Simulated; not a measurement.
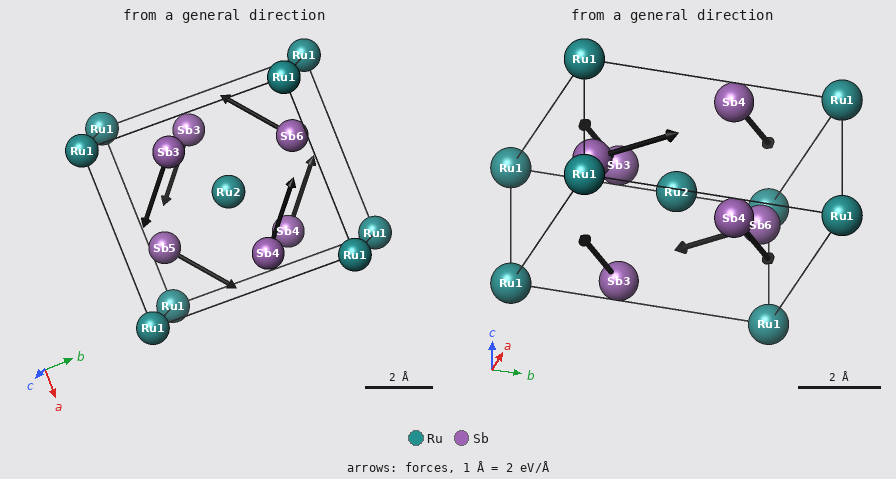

An orthographic spheres-only view of the structure, from two general directions. The lines enclose the simulation cell; boundary atoms appear with their images. The arrows are the computed forces on the atoms.

System: Sb$_{2}$Ru. The numbers come from an electronic-structure code, DFT, PAW plane waves, HSE06, using wavefunction cutoff 420 eV, a 2×2×4 mesh of k-points, Fermi-Dirac smearing of 0.094 eV, no spin polarisation.

Could this be the end point of a relaxation?

Answer. No. The atoms still feel forces of up to about 4.1 eV/Å, far above a usual threshold of 0.01 to 0.03 eV/Å.

Which atom feels the largest force?

Answer. All Sb atoms, about 4.1 eV/Å.

About the cell: it is a generated cell, made by putting these elements into a known structure type (the compound may or may not exist in this form), and it is unrelaxed. The program was used for an electronic-structure calculation on it.

Timing: the run behind this (6 atoms in its input) took 92 s of wall time on 2 threads (processor not recorded). The program was a development build.
